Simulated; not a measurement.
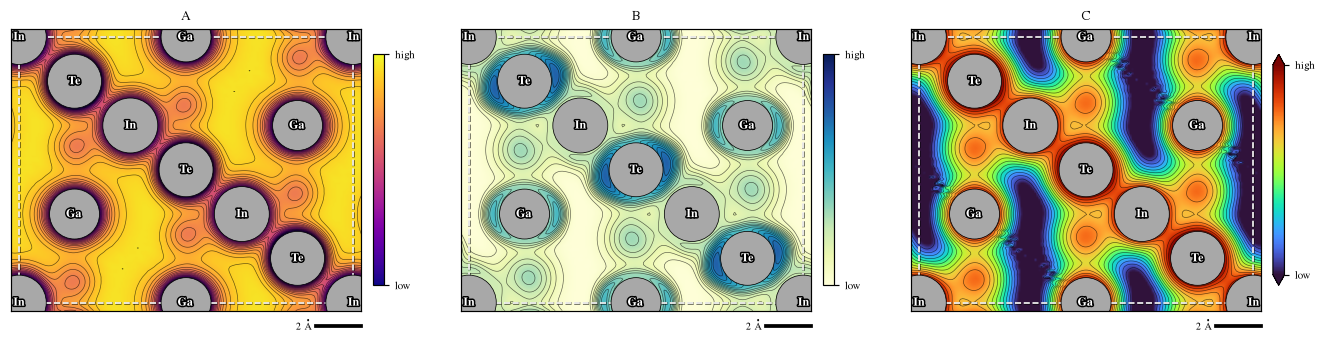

InGaTe3: 3 fields on the (110) plane of the conventional cell, with unlabelled colour scales. Grey discs cover the atomic cores.

Space group R-3m; a structure generated by program, which may or may not match a known phase.

Level of theory: DFT PBE, scalar-relativistic, plane waves, PAW.

The panels show electron localisation function, electrostatic potential energy of an electron and valence pseudo-density in some order. Assign them.

Panel A: electrostatic potential energy of an electron (low next to the atoms, rising into the space between them). Panel B: electron localisation function. Panel C: valence pseudo-density. From the grid: In–Te (3.11 Å): ρ at the midpoint is about 0.22 e/Å³; the ELF peaks at about 0.60 in the valence shell of Te, 1.2 Å from its nucleus, and drops to about 0.20 between the two atoms (no shared electron pair shows on this line).

Run time: the PBE cell relaxation behind this (5 atoms in its input) took 38 s (wall time) on one thread of AMD EPYC 9R45 (Zen 5), with a peak memory of 0.64 GiB. The host was shared, and the program was a development build.
